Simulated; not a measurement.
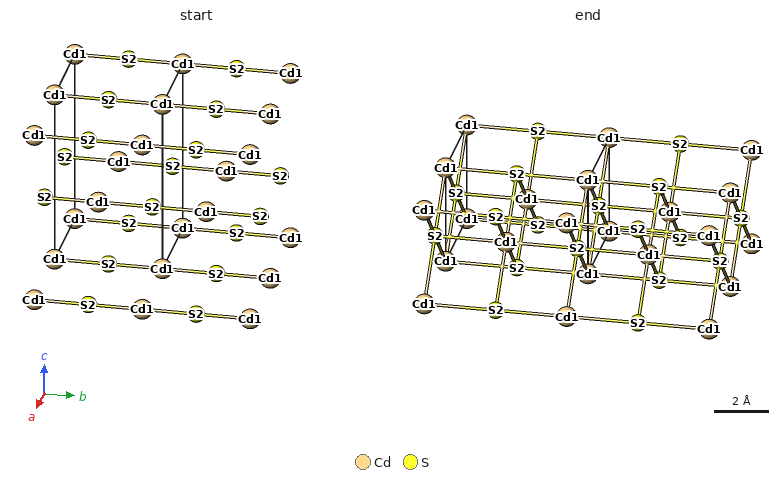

The structure of a crystal of CdS (a generated structure, set up in Immm) (coarse preliminary run) before (left) and after (right) a relaxation, at one scale.

The picture is a ball-and-stick view of the conventional cell (2 times the calculation's cell), repeated 2 × 2 × 1 with one cell outlined, seen from a free direction. Lengths and directions refer to the drawn axes.

Computed with DFT PBE, scalar-relativistic, plane waves, PAW.

Input
```yaml
crystal:
  lattice:
    - [-1.84964694, 2.0764155, 3.4140901]
    - [1.84964694, -2.0764155, 3.4140901]
    - [1.84964694, 2.0764155, -3.4140901]
  atoms:
    - { symbol: Cd, position: [0.0, 0.0, 0.0] }
    - { symbol: S, position: [0.5, 0.0, 0.5] }
basis:
  ecutwfc: 420
kpoints:
  mp_grid: { grid: [6, 6, 6] }
hamiltonian:
  xc: pbe
scf:
  occupations: { method: gaussian, width: 0.1 }
  lower_state_search: "off"
output:
  forces: true
  stress: true
  eigenvalues: true
relax:
  adjacent_minimum: "off"
  f_tol: 0.04
  max_steps: 70
  cell: { stress_tol: 0.4 }
```

Run as
```bash
dft run input.yaml --threads 1 --pin off --max-ram 2560MiB --backend cpu --events-out ev --progress --plain --runs-dir out
```

Q: What changed between the two?

A: After 14 accepted moves (16 points after the start) the energy has fallen by 1127 meV per atom. All forces vanish by symmetry, so only the cell relaxes. The pressure goes from 20.56 to 0.05 GPa. At 2 points the geometry stayed and the basis and grid were re-selected for the new cell (energy shift of 25.5 meV per atom at most each time). The atoms keep their places relative to the cell (all moves are under 0.005 Å). The drawn cell changes as follows: a 3.699 → 3.890 Å (+5.1 %), b 4.153 → 5.483 Å (+32.0 %), c 6.828 → 3.889 Å (−43.0 %); the volume changes by −20.9 %. Among the contacts that change: Cd1–S2 3.883 → 2.750 Å, Cd1–S2 (another image) 2.076 → 2.741 Å. New near contacts form: Cd1–S2 (3.88 → 2.75 Å). Within 0.06 Å the space group is Immm at the start and Fm-3m at the end; at a tighter tolerance it can be lower.

Run time: a run of the PBE cell relaxation behind this (2 atoms in its input) took 2.3 min (wall time) on one thread of Intel Xeon at 2.5 GHz (Skylake/Cascade Lake), with a peak memory of 0.37 GiB. The host was shared with other jobs. The program was a development build.
